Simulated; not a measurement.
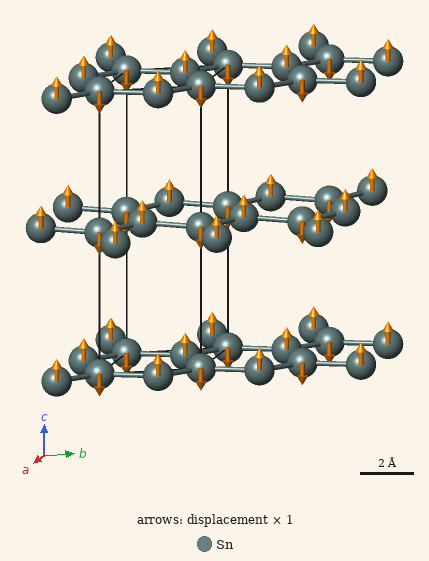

This is a relaxation of a crystal of Sn (built on the C_186 type) (coarse preliminary run). The starting structure is drawn; orange arrows show the displacements (the part carried along by the change of the cell is left out), at their true length.

A ball-and-stick model of the cell of the calculation, repeated 1 × 2 × 1 with one cell outlined, seen slightly off an axis.

Case: C type (P6_3mc, No. 186).

The calculation used DFT PBE, scalar-relativistic, plane waves, PAW.

Input
```yaml
crystal:
  lattice:
    - [4.0186039267, 0.0, 0.0]
    - [-2.0093019634, 3.4802130882, 0.0]
    - [0.0, 0.0, 11.0470987061]
  atoms:
    - { symbol: Sn, position: [0.0, 0.0, 0.0] }
    - { symbol: Sn, position: [0.0, 0.0, 0.5] }
    - { symbol: Sn, position: [0.3333333333, 0.6666666667, 0.005] }
    - { symbol: Sn, position: [0.6666666667, 0.3333333333, 0.505] }
basis:
  ecutwfc: 420
kpoints:
  mp_grid: { grid: [6, 6, 2] }
hamiltonian:
  xc: pbe
scf:
  occupations: { method: gaussian, width: 0.1 }
  lower_state_search: "off"
output:
  forces: true
  stress: true
  eigenvalues: true
relax:
  adjacent_minimum: "off"
  f_tol: 0.04
  max_steps: 70
  cell: { stress_tol: 0.4 }
```

> Describe the change and its energy.

The largest moves relative to the cell, 0.88 Å, are those of Sn1, Sn2, Sn3 and Sn4. Sn1 goes along −c. The drawn cell changes as follows: a = b 4.019 → 4.402 Å (+9.6 %), c 11.047 → 7.175 Å (−35.1 %); the volume changes by −22.1 %. Among the contacts that change: Sn1–Sn4 5.940 → 3.111 Å, Sn1–Sn3 2.321 → 3.111 Å. New near contacts form: Sn1–Sn4 (5.94 → 3.11 Å), Sn2–Sn3 (5.94 → 3.11 Å). Bond angles that change, for instance: Sn3–Sn1–Sn3 119.9° → 90.1°. The space group (tolerance 0.01 Å) goes from P6_3mc (No. 186) to P6_3/mmc (No. 194). After 16 accepted moves (18 points after the start) the energy has fallen by 2178 meV per atom. Largest force component: 0.41 eV/Å at the start, 0.00073 eV/Å at the end. Pressure: 32.56 GPa at the start and −0.04 GPa at the end. The line search rejected the trial step at point 15 of the run, counted from 0. The SCF was repeated once at an unchanged geometry on a basis and grid sized afresh for the cell, which shifted the energy by 0.2 meV per atom at most. The run took roughly 2.1 core-minutes on a shared host.
